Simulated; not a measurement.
Consider Cd₅HgTe₆.

```
Cd Hg Te
1.0
     4.68442    0.00000    0.00000
     0.00000    4.68442    0.00000
     0.00000    0.00000   19.86894
Cd Hg Te
5 1 6
Direct
  0.00000 0.00000 0.83286
  0.00000 0.00000 0.16714
  0.50000 0.50000 0.33359
  0.00000 0.00000 0.50000
  0.50000 0.50000 0.66641
  0.50000 0.50000 0.00000
  0.50000 0.00000 0.08418
  0.00000 0.50000 0.25038
  0.50000 0.00000 0.41680
  0.00000 0.50000 0.58320
  0.50000 0.00000 0.74962
  0.00000 0.50000 0.91582
```

Space group P-4m2; a structure generated by program, which may or may not match a known phase.

The calculation used DFT PBE, scalar-relativistic, plane waves, PAW.

### What can the converged valence pseudo-density and electron localisation function tell about the bonding?

Cd–Te (2.87 Å): the density is about 0.32 e/Å³ at the midpoint; the ELF is about 0.50 at the midpoint and 0.15 at its lowest between the atoms.
Hg–Te (2.88 Å): ρ at the midpoint is about 0.34 e/Å³; the ELF is about 0.40 at the midpoint and 0.25 at its lowest between the atoms.

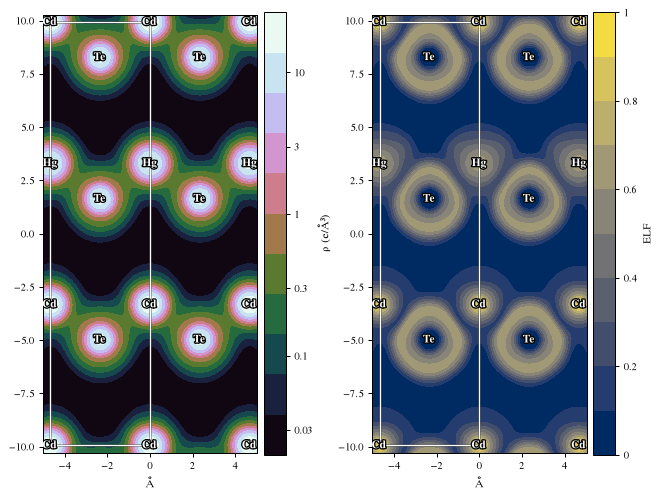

Computed valence pseudo-density and electron localisation function on the (010) plane of the conventional cell, in this order. 

Timing: the PBE single point behind this (12 atoms in its input) took 12 min (wall time) on one thread of Intel Xeon Platinum 8375C (Ice Lake), with a peak memory of 2.4 GiB. Launch command: `dft run input.yaml --threads 1 --pin off --max-ram 2560MiB --backend cpu --events-out ev --progress --plain --runs-dir out`. The host was shared, and the program was a development build.
